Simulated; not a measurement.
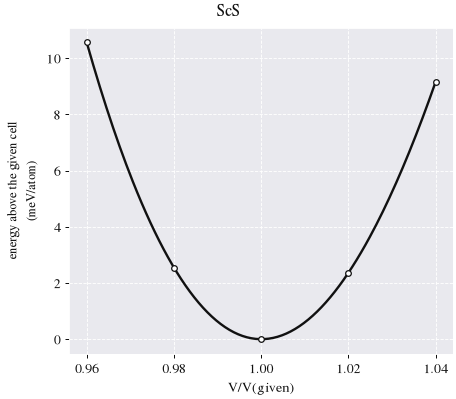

The figure shows the energy above the given cell against V/V(given) for ScS, space group Fm-3m (No. 225) (cell built by us, not taken from a database).

Starting cell:
```yaml
crystal:
  lattice:
    - [0.00000, 2.54989, 2.54989]
    - [2.54989, 0.00000, 2.54989]
    - [2.54989, 2.54989, 0.00000]
  atoms:
    - { symbol: Sc, position: [0.50000, 0.50000, 0.50000] }
    - { symbol: S, position: [0.00000, 0.00000, 0.00000] }
```

Calculation: plane-wave density functional theory, PAW datasets, Gaussian smearing 0.05 eV: equation of state, the given zero-pressure cell scaled in volume with shape and atoms relaxed (as far as symmetry leaves them free). Level: LDA, no spin polarisation. The state reached is without moments.

| setting | value |
| --- | --- |
| exact exchange fraction | 0 |
| fraction rule | fixed |
| exchange screening | 0 1/Å |
| wave cutoff | 420 eV |
| k mesh | 8×8×8 |

V(given) is 16.58 Å³/atom.

From this curve and the settings, what does the calculation give for the pressure at the same points?

The pressure falls from 5.26 GPa at V/V(given) 0.96 to −4.27 GPa at 1.04, and changes sign near 1.00.

```csv
V/V(given),pressure (GPa)
0.96,5.26
0.98,2.49
1.00,0.00
1.02,-2.25
1.04,-4.27
```

Time and hardware: 5 of the runs behind this (LDA single point; inputs of 2 atoms) took 0.39 to 0.41 s of wall time each (median 0.4 s), on 4 threads of Arm Neoverse V2. Launch command: `dft run input.yaml --threads 4 --pin off --max-ram 8192MiB --backend cpu --events-out ev --progress --plain --runs-dir out`. The hosts were shared with other jobs. The program was a development build.
